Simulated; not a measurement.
# Zn8Al16O33: geometry relaxation (part 2 of 2)

Continued. System: Zn8Al16O33 (defect cell, 57 atoms in the cell). Method: DFT, PBEsol, PAW, plane waves; cutoff 420 eV, 1×1×1 k-mesh, Fermi–Dirac smearing of 0.01 eV.

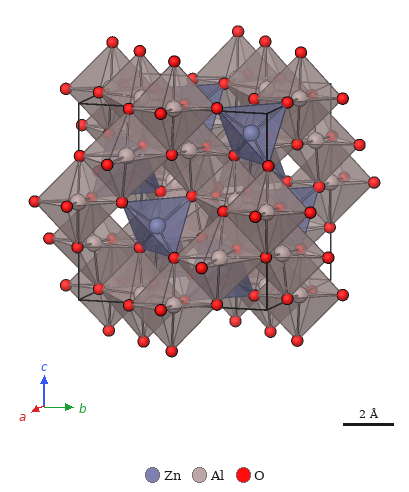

Figure 1. The input geometry (polyhedral view of the cell of the calculation, seen slightly off an axis; polyhedra are completed across the faces of the cell).

Log, continued:
```
SCF iter   1: F=—  HF=-53211.674186 eV  |F-HF|=—  |Δ(HF+E_count)|=         —  Δρ=3.88e-4  dr2=2.40e-4  ethr=7.03e-7  ⟨swp⟩=2.0  Hψ=451  notcnv=0  defer=48
SCF iter   2: F=—  HF=-53211.674114 eV  |F-HF|=—  |Δ(HF+E_count)|=   7.18e-5  Δρ=1.91e-4  dr2=5.68e-5  ethr=7.01e-8  ⟨swp⟩=2.0  Hψ=356  notcnv=0  defer=48
SCF iter   3: F=—  HF=-53211.675664 eV  |F-HF|=—  |Δ(HF+E_count)|=   1.55e-3  Δρ=2.21e-5  dr2=1.43e-6  ethr=1.66e-8  ⟨swp⟩=2.0  Hψ=351  notcnv=0  defer=48
SCF iter   4: F=—  HF=-53211.675664 eV  |F-HF|=—  |Δ(HF+E_count)|=   6.13e-8  Δρ=1.26e-5  dr2=4.83e-7  ethr=4.20e-10  ⟨swp⟩=2.0  Hψ=318  notcnv=0  defer=48
iter 5 did not close the SCF: its close was put off for the readings that it lacked (scf_convergence_deferred on its scf_iter line)
SCF iter   5: F=-53211.675664 eV  HF=-53211.675664 eV  |F-HF|=1.56e-8  |Δ(HF+E_count)|=   2.33e-7  Δρ=2.44e-6  dr2=2.46e-8  ethr=1.41e-10  ⟨swp⟩=2.0  Hψ=318  notcnv=0  defer=48
SCF iter   6: F=-53211.675664 eV  HF=-53211.675664 eV  |F-HF|=7.71e-10  |Δ(HF+E_count)|=   3.03e-9  Δρ=7.80e-7  dr2=3.69e-9  ethr=7.19e-12  ⟨swp⟩=10.0  Hψ=1509  notcnv=0
SCF 14 converged in 6 iterations: F = -53211.675664 eV  dr2 = 3.69e-9
relax step  14: F+E_penalty+E_count = -53211.67566358 eV  Δ(F+E_penalty+E_count) = +4.677e-5 eV  max|allowed force component| = 5.190e-2 eV/Å  Δτ_max = 0.0041 Å  (6 SCF iters, rejected (line search))
SCF iter   1: F=—  HF=-53211.674890 eV  |F-HF|=—  |Δ(HF+E_count)|=         —  Δρ=4.27e-4  dr2=3.58e-4  ethr=1.19e-6  ⟨swp⟩=2.0  Hψ=451  notcnv=0  defer=48
preconditioner: auto → Resta (q_TF=auto, 2.536 Å⁻¹)  ε∞=4.6  [insulator: Δε(μ)=4.473 eV  Ē_g=15.800 eV  σ=0.010 eV  W_gap=1.00  n_scr=146 (ndim 8)  ℏωp=29.8 eV  f_vac=0.000  D(μ)=0.00/eV (n_scr^D=0)  ε∞_Penn≈4.6]
SCF iter   2: F=—  HF=-53211.674793 eV  |F-HF|=—  |Δ(HF+E_count)|=   9.69e-5  Δρ=2.07e-4  dr2=8.88e-5  ethr=1.05e-7  ⟨swp⟩=2.0  Hψ=265  notcnv=0  defer=48
SCF iter   3: F=—  HF=-53211.676322 eV  |F-HF|=—  |Δ(HF+E_count)|=   1.53e-3  Δρ=2.15e-5  dr2=2.66e-6  ethr=2.60e-8  ⟨swp⟩=2.0  Hψ=351  notcnv=0  defer=48
SCF iter   4: F=—  HF=-53211.676322 eV  |F-HF|=—  |Δ(HF+E_count)|=   1.35e-7  Δρ=1.24e-5  dr2=6.03e-7  ethr=7.79e-10  ⟨swp⟩=2.0  Hψ=318  notcnv=0  defer=48
SCF iter   5: F=—  HF=-53211.676322 eV  |F-HF|=—  |Δ(HF+E_count)|=   2.94e-7  Δρ=5.10e-6  dr2=1.26e-7  ethr=1.76e-10  ⟨swp⟩=2.0  Hψ=318  notcnv=0  defer=48
SCF iter   6: F=-53211.676322 eV  HF=-53211.676322 eV  |F-HF|=1.38e-8  |Δ(HF+E_count)|=   5.92e-8  Δρ=1.38e-6  dr2=2.18e-8  ethr=2.92e-11  ⟨swp⟩=13.0  Hψ=1528  notcnv=0
SCF 15 converged in 6 iterations: F = -53211.676322 eV  dr2 = 2.18e-8
relax step  15: F+E_penalty+E_count = -53211.67632208 eV  Δ(F+E_penalty+E_count) = -6.117e-4 eV  max|allowed force component| = 1.952e-2 eV/Å  Δτ_max = 0.0020 Å  (6 SCF iters, accepted)
SCF converged after 6 iterations
Free energy (F): -53211.676322 eV
Harris-Foulkes:  -53211.676322 eV  (|F-HF|=1.38e-8)
Internal energy: -53211.676322 eV  (E = F + TS)
E sigma→0 (E₀):  -53211.676322 eV
Fermi energy:    10.293269 eV
--- Per-component energies (eV) ---
  E_band       = 566.104497
  E_kinetic    = 7347.838945
  E_local      = -24887.266617  (includes V_loc(G=0)·N_el)
  E_nonlocal   = 6712.884485
  E_hartree    = 9950.948653
  E_xc         = -4161.024644
  E_vxc        = -4028.263898  (∫ρ·V_xc dr)
  E_paw        = -26681.568323  (= ΣΔE_a)
  E_vpaw       = -4481.065792  (= ΣTr[D̂ρ^β])
  E_aug_tail   = 0.079636  (compensation charges beyond the density's cutoff)
  E_ewald      = -21501.418022
  E_core_change = 7.849565  (= ΣΔE_core)
  E_smearing   = -0.000000  (= −TS)
  E_closure    = 0.000000  (closes the sum)
  Σ components = -53211.676322   (vs F -53211.676322, Δ=0.00e0)
--- Forces (eV/Å), atoms counted from 1 ---
  atom   1  Zn    -0.01035748     0.00718575     0.00404707
  atom   2  Zn     0.00496061     0.00072568     0.01562739
  atom   3  Zn     0.00189191     0.00518568    -0.00131841
  atom   4  Zn    -0.00317535     0.00323041    -0.00209605
  atom   5  Zn    -0.00801200    -0.00486780    -0.00101409
  atom   6  Zn    -0.00517457     0.00081157     0.00040921
  atom   7  Zn    -0.00353749    -0.00716620    -0.00473331
  atom   8  Zn     0.01767146     0.00434890    -0.00845964
  atom   9  Al    -0.00159586     0.00013448     0.00002250
  atom  10  Al    -0.00131690     0.00158739    -0.00214967
  atom  11  Al    -0.00814760     0.00222987     0.00113073
  atom  12  Al    -0.00224704     0.00010511    -0.00067659
  atom  13  Al     0.00013017     0.00239301     0.00257842
  atom  14  Al    -0.00489145     0.00227649    -0.00104883
  atom  15  Al     0.00767361    -0.01040799     0.00157630
  atom  16  Al     0.00413715     0.00595361    -0.00324311
  atom  17  Al    -0.00179460    -0.00063445    -0.00458711
  atom  18  Al     0.00214821     0.00773971    -0.00469543
  atom  19  Al     0.01172033    -0.00969717     0.00189093
  atom  20  Al     0.00864739    -0.00385990    -0.00771655
  atom  21  Al    -0.00309492    -0.00304741    -0.00336432
  atom  22  Al    -0.00438879    -0.00730918    -0.00551954
  atom  23  Al     0.00050315    -0.00043598     0.00437934
  atom  24  Al     0.00793700    -0.00965962    -0.01726192
  atom  25  O     -0.00115522     0.00594595     0.00259258
  atom  26  O      0.00377198    -0.00220060    -0.00137858
  atom  27  O     -0.00091346     0.00167929    -0.00027566
  atom  28  O      0.00062097    -0.00136425     0.00283123
  atom  29  O     -0.00055845    -0.00320112     0.00043482
  atom  30  O     -0.00355230     0.00206660     0.00382884
  atom  31  O     -0.00439254     0.00200636     0.00167536
  atom  32  O     -0.00342216     0.00268671     0.00291073
  atom  33  O      0.00212271    -0.00195195     0.00031586
  atom  34  O      0.00045486    -0.00390382     0.00168545
  atom  35  O     -0.00045947    -0.00182893     0.00028058
  atom  36  O     -0.00862084    -0.00002067    -0.00242491
  atom  37  O     -0.00309677    -0.00334478     0.00287399
  atom  38  O      0.00462409     0.00102854    -0.00029528
  atom  39  O     -0.00347078    -0.01031313    -0.00425203
  atom  40  O      0.01003210     0.00123158     0.00219359
  atom  41  O      0.00787815    -0.00154382    -0.00408151
  atom  42  O      0.00202663    -0.00144507    -0.00295195
  atom  43  O     -0.00680936     0.01952422     0.00297636
  atom  44  O      0.00783404     0.00441717    -0.00219707
  atom  45  O     -0.00156349    -0.00413852     0.00395467
  atom  46  O      0.00142329    -0.00230070     0.00287811
  atom  47  O      0.00689308    -0.00417173    -0.00220426
  atom  48  O      0.00035121    -0.00591345     0.00305170
  atom  49  O      0.00579824    -0.00722734     0.00083830
  atom  50  O      0.00025913    -0.00128285     0.00161456
  atom  51  O      0.00490706    -0.00318988     0.00351310
  atom  52  O      0.00218023    -0.00402182     0.00085806
  atom  53  O     -0.01663322     0.00543652     0.00494288
  atom  54  O     -0.00426432     0.01122879     0.00378519
  atom  55  O     -0.00457539     0.00891184    -0.00408517
  atom  56  O     -0.00648659     0.00706333    -0.00045027
  atom  57  O     -0.00098646     0.00328955     0.01079060
  max |Σ_I F_I| component: 9.61e-5 eV/Å
--- Band table (eV) ---
  k-point 0: bands = ["-14.0196", "-11.3025", "-10.9947", "-10.9808", "-10.8036", "-10.4853", "-10.4585", "-10.3451", "-10.0950", "-9.7203", "-9.6900", "-9.6297", "-9.5756", "-9.4591", "-9.4279", "-9.4125", "-9.3705", "-9.3462", "-9.3260", "-9.3068", "-9.2359", "-9.1941", "-9.1760", "-9.1431", "-9.0935", "-9.0637", "-9.0371", "-9.0191", "-9.0029", "-8.9941", "-8.9827", "-8.9589", "-6.8288", "0.4919", "0.9584", "1.2757", "1.3105", "1.4464", "1.4811", "1.4985",
      "1.5167", "1.6059", "1.6173", "1.6436", "1.6812", "1.7622", "1.8123", "1.8897", "1.9063", "1.9388", "1.9778", "2.0604", "2.1373", "2.1519", "2.2234", "2.3227", "2.4327", "2.5245", "2.5385", "2.6056", "2.6434", "2.7398", "2.7785", "2.8111", "2.8732", "2.9125", "2.9449", "2.9650", "3.0020", "3.0248", "3.0448", "3.0864", "3.1231", "3.1515", "3.1704", "3.1905", "3.2550", "3.2764", "3.3154", "3.3307",
      "3.3445", "3.4022", "3.4064", "3.4315", "3.4846", "3.5007", "3.5382", "3.5444", "3.5667", "3.6071", "3.6493", "3.6758", "3.7821", "3.8381", "3.8721", "3.8785", "3.9642", "4.0524", "4.1616", "4.1928", "4.2443", "4.2931", "4.3356", "4.4089", "4.4318", "4.4556", "4.4917", "4.5628", "4.6287", "4.6830", "4.7417", "4.7654", "4.8125", "4.8848", "4.9300", "4.9885", "5.0400", "5.0872", "5.1104", "5.1965",
      "5.2687", "5.3189", "5.3284", "5.4016", "5.4608", "5.4964", "5.5615", "5.5970", "5.6400", "5.6832", "5.7181", "5.8268", "5.8885", "5.9325", "5.9674", "5.9938", "6.0212", "6.0712", "6.1017", "6.1216", "6.1362", "6.1901", "6.2395", "6.2943", "6.3153", "6.3584", "6.3752", "6.4058", "6.4200", "6.4353", "6.4441", "6.4653", "6.5231", "6.6104", "6.6558", "6.6797", "6.7844", "6.9225", "6.9622", "6.9785",
      "6.9867", "7.0004", "7.0513", "7.0926", "7.1430", "7.1994", "7.2215", "7.4024", "7.4591", "7.8882", "8.0550", "12.5315", "13.4024", "13.8023", "13.9762", "14.0646", "14.4172", "14.5884", "14.7101", "14.8144", "15.5794", "15.6943", "15.8140", "15.8650", "15.9908", "16.0995", "16.2312", "16.3646", "16.5381", "16.6428", "16.7351", "16.7914", "16.9316", "17.0568", "17.0983", "17.4915", "17.6973", "17.7618", "17.8409", "17.9014",
      "18.0157", "18.1198", "18.2340", "18.2669", "18.4064", "18.5357", "18.5995", "18.6422", "18.6800", "18.7957", "18.8965", "18.9293", "18.9975", "19.0945", "19.1461", "19.2205", "19.2725", "19.4158", "19.4991", "19.5603", "19.5995", "19.6280", "19.7002", "19.7301", "19.8122", "19.8543", "19.9156", "19.9570"]
--- Relaxed structure (15 steps of the walk, 13 accepted, 0 SCFs on fresh bases) ---
  F+E_penalty+E_count = -53211.67632208 eV   max|allowed force component| = 1.952e-2 eV/Å
  atoms:
    - { symbol: Zn, position: [0.8791962401186675, 0.36654117995797636, 0.36958264362964854] }
    - { symbol: Zn, position: [0.3456839665742638, 0.9000869448537029, 0.35475767432782673] }
    - { symbol: Zn, position: [0.37762375556869304, 0.37334082140380154, 0.8739258948307906] }
    - { symbol: Zn, position: [0.12116941608855125, 0.1252677325470884, 0.12542224846797267] }
    - { symbol: Zn, position: [0.8723459394550972, 0.8682503621885551, 0.8738371292884695] }
    - { symbol: Zn, position: [0.6263962348280426, 0.619798835194211, 0.1303420728188055] }
    - { symbol: Zn, position: [0.6252348411050226, 0.11199815498094642, 0.6277871158317115] }
    - { symbol: Zn, position: [0.1344892554880848, 0.6211416666527732, 0.6276779689560178] }
    - { symbol: Al, position: [0.4995726070189297, -0.0016699192241308655, 0.0031639336524168483] }
    - { symbol: Al, position: [0.749032229006693, 0.24593933945812754, -0.0004925397583527134] }
    - { symbol: Al, position: [0.7536646259977192, 0.9925446078815537, 0.24894046630262037] }
    - { symbol: Al, position: [0.0001691539528374598, 0.4970998989855126, -0.0005302946653505035] }
    - { symbol: Al, position: [0.24771611775393015, 0.7465362289403721, 1.003288674648767] }
    - { symbol: Al, position: [-0.002161349922863316, 0.9987635242643184, 0.5033647420378373] }
    - { symbol: Al, position: [0.5080318197828172, 0.48007844804283933, 0.49511916948619467] }
    - { symbol: Al, position: [0.24738894363852335, 0.2483089094636981, 0.5034043636467899] }
    - { symbol: Al, position: [0.2534393267581814, 0.4923711917863814, 0.24897420010982763] }
    - { symbol: Al, position: [0.5008791491817872, 0.2413688347287178, 0.2483457061810997] }
    - { symbol: Al, position: [0.7660832983829042, 0.7381955712216702, 0.4953876766696029] }
    - { symbol: Al, position: [0.24634093819046918, -0.00027734889545839555, 0.7571508528711509] }
    - { symbol: Al, position: [0.7501651511854232, 0.49591106652585415, 0.7489096658377203] }
    - { symbol: Al, position: [1.0046364017603433, 0.7451990437158222, 0.2484020204914553] }
    - { symbol: Al, position: [-0.002654738238296052, 0.24877360724842215, 0.7508005510902419] }
    - { symbol: Al, position: [0.4954787852565962, 0.7503662360177573, 0.7630269313062871] }
    - { symbol: O, position: [0.5162308172931478, 0.009227143558941376, 0.2353119703176683] }
    - { symbol: O, position: [0.7376691199047878, 0.22829152826368265, 0.23509466810226165] }
    - { symbol: O, position: [0.5142624693737291, 0.23286031730010312, 0.013645697221128274] }
    - { symbol: O, position: [0.7367218188677455, 0.008732102952426449, 0.014066156348335067] }
    - { symbol: O, position: [0.017651116711347104, 0.5082529351837622, 0.23527638513263283] }
    - { symbol: O, position: [0.2365861375940893, 0.7297335607063158, 0.2350122995315365] }
    - { symbol: O, position: [0.013201923364708648, 0.7321348709601863, 0.013641517477700454] }
    - { symbol: O, position: [0.23740792925121948, 0.5093436897054108, 0.014085504305979395] }
    - { symbol: O, position: [0.010171689954959902, 0.012344196654662637, 0.7400065814483368] }
    - { symbol: O, position: [0.23366001351652255, 0.2358129725642839, 0.7398481312761568] }
    - { symbol: O, position: [0.011338833562890997, 0.23488276035329445, 0.5168989004588693] }
    - { symbol: O, position: [0.22728865366068274, 0.019056657783283627, 0.5202458666946018] }
    - { symbol: O, position: [0.2634275563036963, 0.2563704235081784, 0.26676182951127264] }
    - { symbol: O, position: [0.488245508728817, 0.46862238582226645, 0.25660314022369546] }
    - { symbol: O, position: [0.4869194707927931, 0.2517751671316778, 0.4869661301976445] }
    - { symbol: O, position: [0.2694705861690127, 0.481246199243681, 0.4850621406161095] }
    - { symbol: O, position: [0.5122609967544609, 0.5160987239435798, 0.7283488606681016] }
    - { symbol: O, position: [0.7295933384085329, 0.7337927397250119, 0.7281660505727924] }
    - { symbol: O, position: [0.4455390833328013, 0.796962491878815, 0.5476667735913088] }
    - { symbol: O, position: [0.7464870224511654, 0.4996951336904126, 0.5155761800221667] }
    - { symbol: O, position: [0.7773231640829625, 0.7575923897003373, 0.2568881509039999] }
    - { symbol: O, position: [0.989668528796992, 0.9828743969076424, 0.2665621453149179] }
    - { symbol: O, position: [0.9942787231448689, 0.759234746811338, 0.48698809799761844] }
    - { symbol: O, position: [0.7646070309722347, 0.9764452693653527, 0.4850863917962215] }
    - { symbol: O, position: [0.7613488435125968, 0.2598336605574227, 0.7645726274057383] }
    - { symbol: O, position: [0.986374058815611, 0.48485279252197566, 0.7643711383762074] }
    - { symbol: O, position: [0.9841259866255876, 0.26183306348939545, 0.9862520367252284] }
    - { symbol: O, position: [0.7625886867297116, 0.48346227145737153, 0.9843772309760274] }
    - { symbol: O, position: [0.2563629780391182, 0.7639965069655288, 0.7766511393729565] }
    - { symbol: O, position: [0.4822393701602792, 0.9894486176831099, 0.7763198476398205] }
    - { symbol: O, position: [0.4861883236510558, 0.7596777894784926, 0.9924253085333758] }
    - { symbol: O, position: [0.26241951480737896, 0.9837702770418444, 0.9940963519963851] }
    - { symbol: O, position: [0.5470815957320709, 0.6993552791496975, 0.44235988118364994] }
--- Löwdin populations: 57 sites ---
  site symbol       q [e]
     0     Zn     10.4843
     1     Zn     10.4611
     2     Zn     10.4897
     3     Zn     10.4893
     4     Zn     10.4894
     5     Zn     10.4849
     6     Zn     10.4869
     7     Zn     10.4868
     8     Al      1.8188
     9     Al      1.8160
    10     Al      1.8068
    11     Al      1.8207
    12     Al      1.8154
    13     Al      1.8234
    14     Al      1.8039
    15     Al      1.8185
    16     Al      1.8071
    17     Al      1.8149
    18     Al      1.8009
    19     Al      1.8064
    20     Al      1.8140
    21     Al      1.8158
    22     Al      1.8115
    23     Al      1.8119
    24      O      6.8800
    25      O      6.8832
    26      O      6.8846
    27      O      6.8841
    28      O      6.8832
    29      O      6.8804
    30      O      6.8836
    31      O      6.8842
    32      O      6.8834
    33      O      6.8835
    34      O      6.8874
    35      O      6.8818
    36      O      6.8873
    37      O      6.8830
    38      O      6.8826
    39      O      6.8775
    40      O      6.8671
    41      O      6.8674
    42      O      6.5166
    43      O      6.8862
    44      O      6.8818
    45      O      6.8873
    46      O      6.8826
    47      O      6.8779
    48      O      6.8804
    49      O      6.8804
    50      O      6.8832
    51      O      6.8819
    52      O      6.8820
    53      O      6.8831
    54      O      6.8829
    55      O      6.8883
    56      O      6.4387
  spilling = 0.008258 (of n_electrons = 342.000000)
```

Key numbers:

```json
{"quantity": "outcome", "value": "converged"}
{"quantity": "electrons treated", "value": "342"}
{"quantity": "free energy", "value": "−53211.6763 eV"}
{"quantity": "Fermi energy", "value": "10.293 eV"}
{"quantity": "largest force (length of the vector) at the end", "value": "0.021 eV/Å"}
{"quantity": "hardware", "value": "8 threads of Intel Xeon, 14 GiB of memory available, shared host"}
{"quantity": "wall time", "value": "44 s (CPU time 4.9 min)"}
{"quantity": "peak memory", "value": "1.1 GiB"}
```

The k-point mesh may be coarse for a cell of this size, so the results may not be converged.
